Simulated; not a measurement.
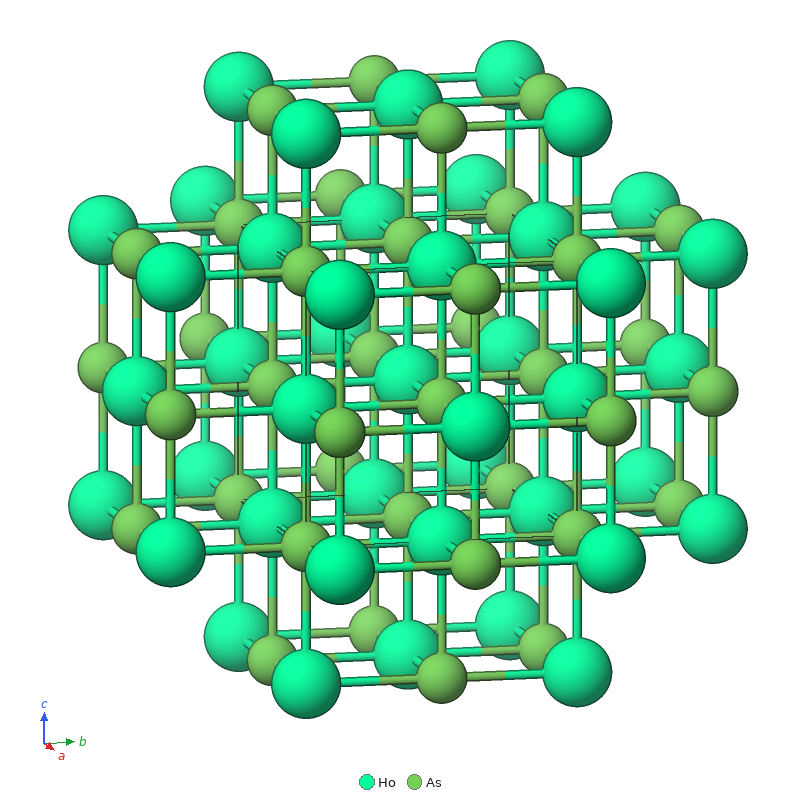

The figure gives a ball-and-stick picture of the atoms, viewed slightly off an axis. The conventional unit cell is outlined; an atom on or near a face, edge or corner is repeated at each equivalent position. Atoms outside the box are added where they are bonded to one inside.

The composition is HoAs.

Identify the structure type.

Answer. Rock salt (NaCl type).

Give the coordination environment of Ho.

Answer. Each Ho has six As in an octahedral arrangement.

Describe the bonded network.

Answer. The bonds build a three-dimensional framework.

Its origin is a structure type known for this compound. The cell was then strained or its atoms displaced on purpose. It was the input of a calculation with the program.

Cost: the r2SCAN single point behind this (2 atoms in its input) took 2.5 min of wall time on 2 threads of Arm Neoverse V2, with a peak memory of 1.4 GiB. The host was shared, and the program was a development build.
